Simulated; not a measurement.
**AlP (NiAs type): testing the settings of Wannier runs**

Which of these Wannier inputs for AlP (NiAs type) end well? Each is run as it stands.

Program: an electronic-structure code. Level of theory: plane waves, PAW; the settings change from run to run, as each input shows. These are calculated values, not measurements.

1 further run of the same task is left out (it didn't finish). Runs told in other sessions of the task aren't counted.

## 1. The starting structure

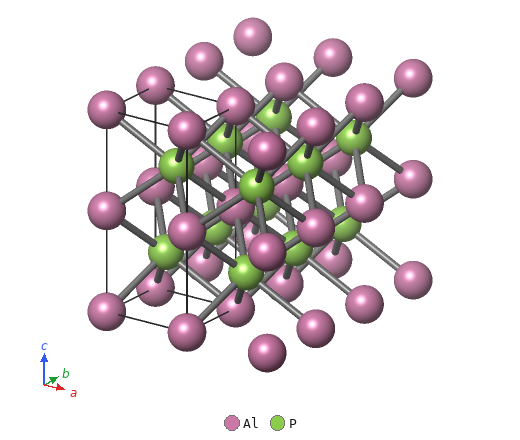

Start, viewed slightly off an axis; aluminium pink, phosphorus green. 2×3×1 cells are drawn. Atoms on the faces are drawn again on the opposite ones.

Coordinates:

```
CELL_PARAMETERS angstrom
3.59858 0.00000 0.00000
-1.79929 3.11646 0.00000
0.00000 0.00000 5.70123
ATOMIC_POSITIONS crystal
Al 0.00000 0.00000 0.00000
Al 0.00000 0.00000 0.50000
P 0.33333 0.66667 0.25000
P 0.66667 0.33333 0.75000
```

Cell and atoms come from an earlier r2SCAN relaxation.

## 2. Try 1

File input.yaml:

```yaml
crystal:
  lattice:
    - [3.5985835822, 0.0, 0.0]
    - [-1.7992917911, 3.1164647999, 0.0]
    - [0.0, 0.0, 5.7012315952]
  atoms:
    - { symbol: Al, position: [0.0, 0.0, 0.0] }
    - { symbol: Al, position: [0.0, 0.0, 0.5] }
    - { symbol: P, position: [0.3333333333, 0.6666666667, 0.25] }
    - { symbol: P, position: [0.6666666667, 0.3333333333, 0.75] }
kpoints:
  mp_grid: { grid: [6, 6, 4] }
  band_path:
    path:
      - [[0.0, 0.0, 0.0], [0.5, 8.392905092003e-17, 1.400362300361e-34], [0.3333333333333, 0.3333333333333, 9.335748669074e-35], [0.0, 0.0, 0.0], [-2.235158260562e-51, 1.117579130281e-51, 0.5], [0.5, 8.392905092003e-17, 0.5], [0.3333333333333, 0.3333333333333, 0.5], [-2.235158260562e-51, 1.117579130281e-51, 0.5]]
      - [[0.5, 8.392905092003e-17, 0.5], [0.5, 8.392905092003e-17, 1.400362300361e-34]]
      - [[0.3333333333333, 0.3333333333333, 0.5], [0.3333333333333, 0.3333333333333, 9.335748669074e-35]]
    npoints: 10
hamiltonian:
  xc: pbe
scf:
  occupations: { method: fermi_dirac, width: 0.02 }
  n_extra_bands: 6
output:
  forces: false
  stress: false
  eigenvalues: true
  wannier:
    kmesh: [6, 6, 4]
    projections: []
    minimise: true
    write_hr: true
    conv_tol: 1.0e-08
    max_iter: 1000
    disentanglement: { window: [-0.99, 21.01], frozen_window: [2.01, 9.81] }
```

Started as:

```
> dft run input.yaml --threads 4 --pin off --max-ram 3686MiB --backend cpu --events-out ev --progress --plain --runs-dir out
```

The program printed:

```text
Error: invalid value for `output.wannier.projections`: must list at least one trial orbital
```

It took 0.04 s on 4 threads of Arm Neoverse V1, shared host; peak memory 0.071 GiB.

Diagnosis: The program refused the input. No trial orbital is listed. Cure: list the trial orbitals.

## 3. Try 2

Changes to input.yaml since step 2:

```diff
@@ -29,3 +29,3 @@
     kmesh: [6, 6, 4]
-    projections: []
+    projections: [{ species: P, l: s, shell: 3 }, { species: P, l: p, shell: 3 }]
     minimise: true
@@ -33,3 +33,2 @@
     conv_tol: 1.0e-08
-    max_iter: 1000
-    disentanglement: { window: [-0.99, 21.01], frozen_window: [2.01, 9.81] }
+    max_iter: 3
```

Started as:

```
> dft run input.yaml --threads 4 --pin off --max-ram 3686MiB --backend cpu --events-out ev --progress --plain --runs-dir out
```

The program printed:

```text
Error: invalid value for `output.wannier.max_iter`: must be ≥ 5; got 3
```

It took 0.04 s on 4 threads of Arm Neoverse V1, shared host; peak memory 0.07 GiB.

Refused before any calculation. The last message names the cause.

## 4. Summary

```tsv
try	settings	ended	fault	time
1	PBE, 0 functions, 6×6×4, window -0.99 to 21.01 eV, frozen 2.01 to 9.81 eV	refused	no trial orbital is listed	0.04 s
2	PBE, 8 functions, 6×6×4	refused	see the message	0.04 s
```

2 refused. No run passed without a fault or warning, so no result is quoted.
